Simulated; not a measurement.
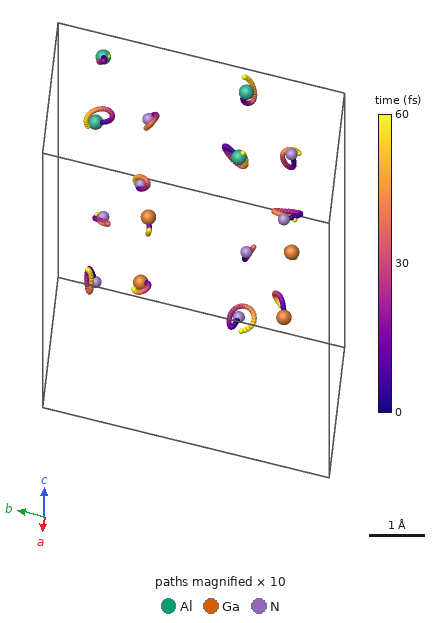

A Born-Oppenheimer molecular dynamics run of a 16-atom cell of AlGaN$_{2}$, 60 fs long. Dots mark each atom's position at evenly spaced times, coloured by time; spheres stand at the starting positions. The excursions are magnified 10 times. Seen from a free direction in the simulation cell.

These are results of DFT, r2SCAN, plane waves, PAW, not measurements. Set-up: plane-wave cutoff 500 eV; k-point mesh 3 × 3 × 4; Fermi-Dirac smearing 0.02 eV; Nosé-Hoover thermostat (NVT); set temperature 100 K; time step 2 fs.

Question: Describe the motion.

Answer: Root-mean-square distances from the starting positions over the second half, with the common drift of all atoms taken out: Ga 0.04 Å, Al 0.03 Å, N 0.03 Å. The run lasts only 60 fs, too short to tell vibration from diffusion. The conserved quantity stays between 0 and 0.11 meV per atom of its start. A straight-line fit has a slope that amounts to +0.016 meV per atom over 60 fs (0.3 % of the mean kinetic energy), and the ripple about it is 1.3 % of the kinetic energy's fluctuation. With a drift under 2 % and a ripple under 7 %, the integration is accurate.

Cost: 6.6 min on 4 threads of Arm Neoverse N1 (shared host), peak memory 1.2 GiB.
